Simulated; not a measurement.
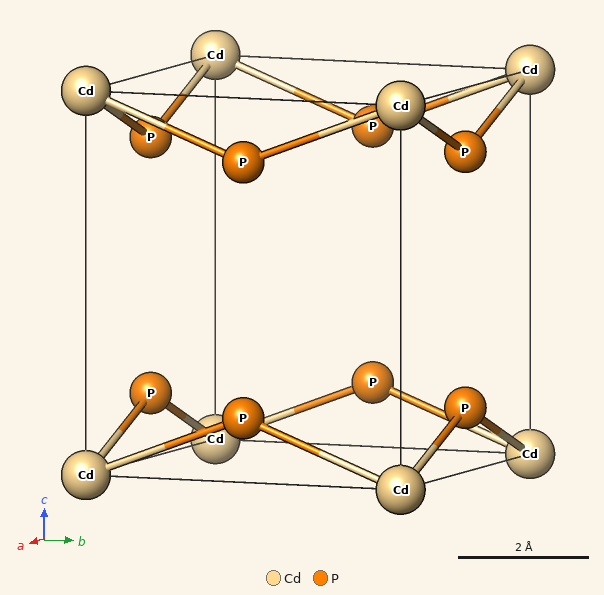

Crystal structure, ball-and-stick style, seen slightly off an axis. The wireframe shows the conventional unit cell. Cell: a = 5.28 Å, b = 5.28 Å, c = 6.00 Å, α = 90.00°, β = 90.00°, γ = 90.00°.

Its origin is a random cell made by a generator, so it need not be a real form of the compound. Earlier steps of the study may have refined or changed the cell and positions. It was the input of a calculation with the program.

> Describe the arrangement of the atoms.

It has the composition CdP4. Its lattice is primitive tetragonal, its space group P4/mmm (No. 123). Cell content 1 Cd, 4 P; Z = 1. Each Cd atom is coordinated by eight P at about 2.8 Å. P is coordinated by two Cd and one P (about 2.8 Å to Cd, 2.0 Å to P). The bonds build CdP4 layers parallel to (001).

Results below were computed with an electronic-structure code, DFT PBE, scalar-relativistic, plane waves, PAW; the settings were a 420 eV plane-wave basis, an 8×8×8 k-point mesh, Gaussian smearing of 0.1 eV, no spin polarisation.

> What is the electronic character?

A metal: bands cross the Fermi level.

> What are the atomic charges by Bader's partition?

Cd +0.61 e; P -0.15 e.

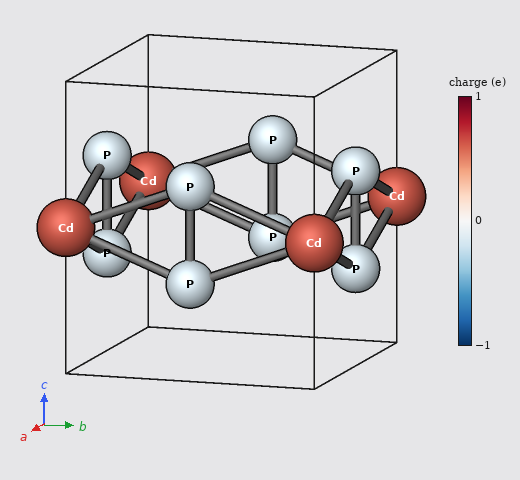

The atoms coloured by those charges. The run's cell of 5 atoms is drawn, so axes and origin can differ from the first picture.

> Is the structure in equilibrium?

Yes. The largest force is 0.01 eV/Å. The pressure is 0.0 GPa, close to zero.

Cost: the PBE single point behind this (5 atoms in its input) took 1.7 min of wall time on one thread of Arm Neoverse V1, with a peak memory of 0.68 GiB. Launch command: `dft run input.yaml --threads 1 --pin off --max-ram 2560MiB --backend cpu --events-out ev --progress --plain --runs-dir out`. The host was shared, so the time is rough. The program was a development build.
